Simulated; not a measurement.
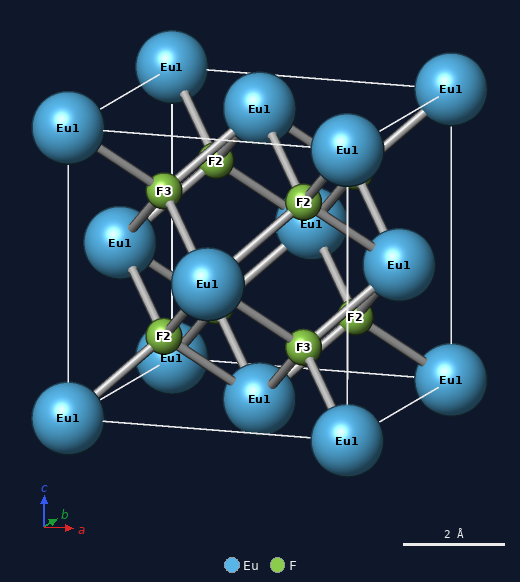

The starting point is solid EuF2 (built on the CdCl2 type). The picture is a ball-and-stick view of the conventional cell (4 times the calculation's cell), seen slightly off an axis. Lengths and directions refer to the drawn axes.

All numbers below come from an electronic-structure code, DFT PBE+U, scalar-relativistic, plane waves, PAW. (plane-wave cutoff 420 eV; k-point mesh 8 × 8 × 8; occupations gaussian; smearing width 0.05 eV; U Eu 6.0 eV; collinear spin)

Now this is done to it. The cell is strained by +1.0 % along [3 −1 3], −1.0 % roughly along b, none along the third axis (volume 0.0 %), the atoms keeping their fractional coordinates. No relaxation follows.

> Predict the response.

The energy changes by less than 1 meV per atom. Pressure: 0.0 GPa before, 0.0 GPa after. The principal stresses (compression positive) are 0.7 GPa roughly along b, −0.7 GPa roughly along [1 0 1], none along the third axis. The largest forces, 0.028 eV/Å, act on F2 and F3. The absolute magnetisation stays at 7.06 μB per cell. Some distances before and after: Eu–F 2.558 → 2.549 to 2.573 Å. The space group (tolerance 0.01 Å) goes from Fm-3m (No. 225) to C2/m (No. 12).

Wall-clock times with 3 atoms in the input: PBE+U single point, 25 s; PBE+U fixed-volume relaxation, 29 s. They ran on 2 threads of Arm Neoverse V1. Launch command: `dft run input.yaml --threads 2 --pin off --max-ram 2662MiB --backend cpu --events-out ev --progress --plain --runs-dir out`. This isn't a like-for-like benchmark. The hosts were shared with other jobs. The program was a development build.
